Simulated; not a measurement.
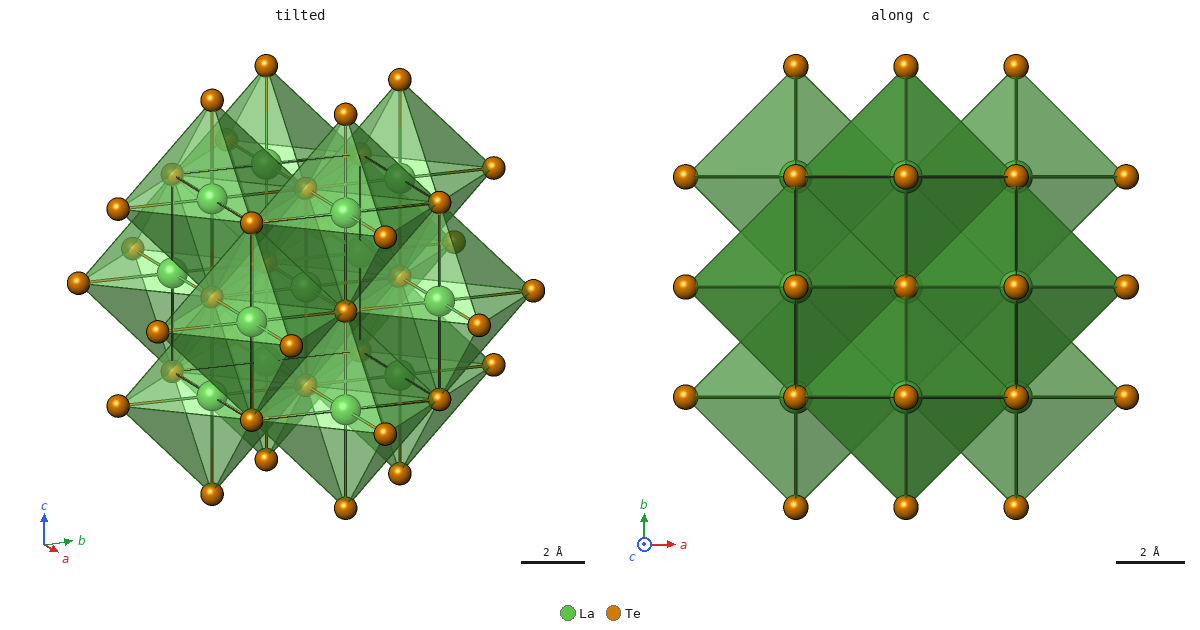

Shown here is a polyhedral view of the crystal, taken slightly off an axis and along the c axis. One conventional unit cell is framed, with atoms on its boundary repeated. Some neighbours outside the box are added.

LaTe, rock salt (NaCl type), space group Fm-3m (No. 225), a = 6.487 Å, b = 6.487 Å, c = 6.487 Å, α = 90.00°, β = 90.00°, γ = 90.00°. It goes back to a structure type known for this compound. Earlier steps of the study may have refined or changed the cell and positions. It was the input of a calculation with the program.

This one geometry was computed with an electronic-structure code (DFT, plane waves, PAW) at five levels of theory: LDA, PBE with spin-orbit coupling, r2SCAN, PBE and PBEsol.

Question: Which level gives the highest pressure at this volume, and what does that say about its equilibrium volume?

Answer: Highest: PBE with spin-orbit coupling (0.0 GPa), r2SCAN (0.2 GPa) and PBE (0.0 GPa), which points to the largest equilibrium volume. Lowest, with the smallest volume: LDA (-3.8 GPa). Levels within 0.5 GPa of each other can't be told apart.

Question: How does the band gap change with the level of theory?

Answer: All levels give a metal.

Question: Collect the results in a table.

Answer:
| level | cutoff (eV) | k-mesh of the run's cell | gap (eV) | pressure (GPa) |
| --- | --- | --- | --- | --- |
| LDA | 420 | 10×10×10 | metal | -3.8 |
| PBE with spin-orbit coupling | 420 | 10×10×10 | metal | 0.0 |
| r2SCAN | 500 | 10×10×10 | metal | 0.2 |
| PBE | 420 | 10×10×10 | metal | 0.0 |
| PBEsol | 420 | 10×10×10 | metal | -2.5 |

Gaps are taken on the k-mesh, the band path or extra points of each run.

Wall time of the runs with 2 atoms in the input: PBE single point, 3.7 s; LDA single point, 4.8 s; PBEsol single point, 5.2 s; r2SCAN single point, 13 s; PBE single point with spin-orbit coupling, 41 s. They ran on 2 threads of Arm Neoverse N1. Launch command: `dft run input.yaml --threads 2 --pin off --max-ram 3072MiB --backend cpu --events-out ev --progress --plain --runs-dir out`. Each time covers all that its run computed. The hosts were shared with other jobs. The program was a development build.
